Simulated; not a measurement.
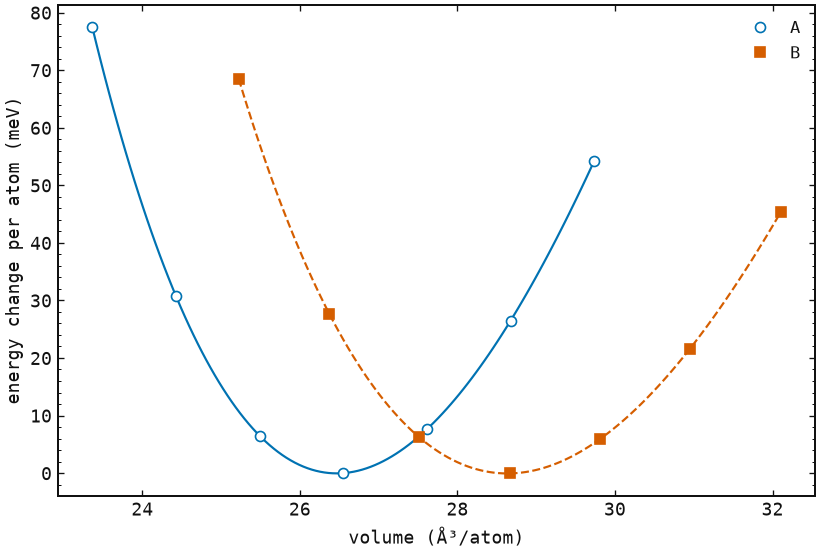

The figure compares two calculations of the energy against volume, each curve from its own zero. The first is for Sn, space group Fm-3m (No. 225).

The cell holds 1 atom.

Computed with an electronic-structure code: plane-wave DFT, scalar-relativistic PAW made under PBE with cores redone for the functional, no dispersion; the given relaxed cell is scaled uniformly, energy at zero smearing counts from the unscaled cell, pressure at the given Fermi-Dirac smearing is positive in compression. Level: PBEsol, no spin polarisation.

```
       setting     value
   wave cutoff    420 eV
smearing width    0.1 eV
        k mesh  13×13×13
```

In the second, the level changes from PBEsol to revPBE, each curve being scaled from that level's own relaxed cell.

Q: Which of A and B is the second calculation, and what did the change do?

A: B. The equilibrium volume rises from 26.47 to 28.63 Å³/atom (+8.2 %) and the bulk modulus falls from 53.8 to 42.8 GPa (−20 %).

V0 and the bulk modulus come from third-order Birch–Murnaghan fits.

Wall-clock times: revPBE equation of state (7 runs), 0.63 to 1 s each on 2 threads of Arm Neoverse V2; PBEsol equation of state (7 runs), 0.88 to 1.2 s each on 2 threads of Arm Neoverse V1. This isn't a like-for-like benchmark. The hosts were shared, so the times are rough. The program was a development build.
